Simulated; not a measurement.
**PbF₂: density, localisation and related maps**

Input file:

```
crystal:
  lattice:
    - [3.6110379851, -2.0848958819, 0.0385329799]
    - [3.6110379851, 2.0848958819, 0.0385329799]
    - [-2.4795670422, 0.0, 6.78751431]
  atoms:
    - { symbol: Pb, position: [0.2500049293, 0.2500049293, 0.7499983769] }
    - { symbol: Pb, position: [0.7499950707, 0.7499950707, 0.2500016231] }
    - { symbol: F, position: [-0.1250263249, -0.1250263249, 0.6248698167] }
    - { symbol: F, position: [1.1250263249, 1.1250263249, 0.3751301833] }
    - { symbol: F, position: [0.6250388962, 0.6250388962, 0.875137185] }
    - { symbol: F, position: [0.3749611038, 0.3749611038, 0.124862815] }
kpoints:
  mp_grid: { grid: [6, 6, 6] }
hamiltonian:
  xc: r2scan
  dispersion: rvv10
scf:
  occupations: { method: fermi_dirac, width: 0.03 }
relax:
  f_tol: 0.01
  cell: {}
  max_steps: 120
output:
  write_density: true
  write_potential: true
  elf: true
  volumetric_format: npy
```

Run with:

```sh
dft run input.yaml --threads 2 --pin off --max-ram 2211MiB --backend cpu --events-out ev --progress --plain --runs-dir out
```

The fields are those of the run's last geometry, not of the input's.

Space group Fm-3m (the run itself found C2/m); a cell that goes back to a database of computed crystals (as listed there, or changed since), not necessarily the ambient phase; started from the TiS2-12 prototype, which need not be the ambient phase.

Computed with an electronic-structure code, DFT, r2SCAN+rVV10, plane waves, PAW.

The density is the valence pseudo-density of a PAW calculation; it isn't the true density close to the nuclei.

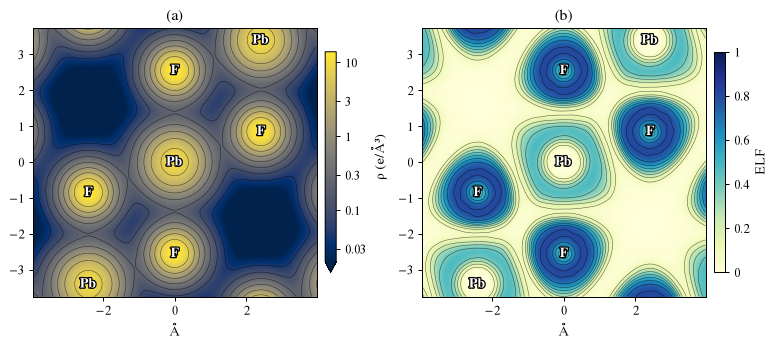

Figure 1. (a) valence charge density (pseudo); (b) ELF on the (11̄0) plane of the calculation cell.

Question: Interpret the plot.

Answer: Atoms in the plane: Pb and F. Pb–F (2.55 Å): ρ at the midpoint is about 0.25 e/Å³; the ELF is about 0.10 at the midpoint; no localised pair shows between them. Between the atoms the lowest density in this plane is 0.004 e/Å³.

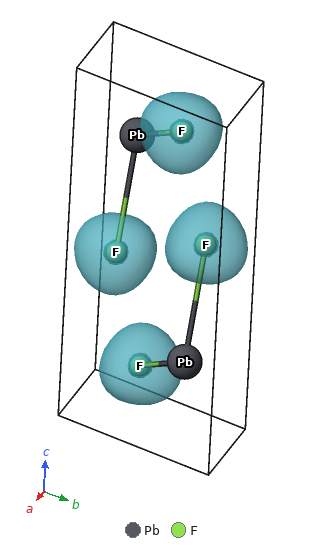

Figure 2. Isosurface of the electron localisation function at 0.65 (cyan), seen slightly off an axis. Only the valence region is drawn (cores and ρ < 0.01 e/Å³ removed). Sticks mark near contacts.

Question: Where are the electrons localised?

Answer: The ELF exceeds this value in four regions wrapped around F (the valence shell of each), counted in one cell of 6 atoms. Any copies at cell faces, edges or corners count once.

Question: Metal or insulator at this level of theory?

Answer: It is gapped, with a Kohn–Sham gap of 4.9 eV at the computed k-points (the band edges may lie off the mesh, which would make the gap smaller).

Time and hardware: the r2SCAN+rVV10 relaxation behind this (6 atoms in its input) took 59 s of wall time on 2 threads of Arm Neoverse V2, with a peak memory of 0.87 GiB. The host was shared, and the program was a development build.
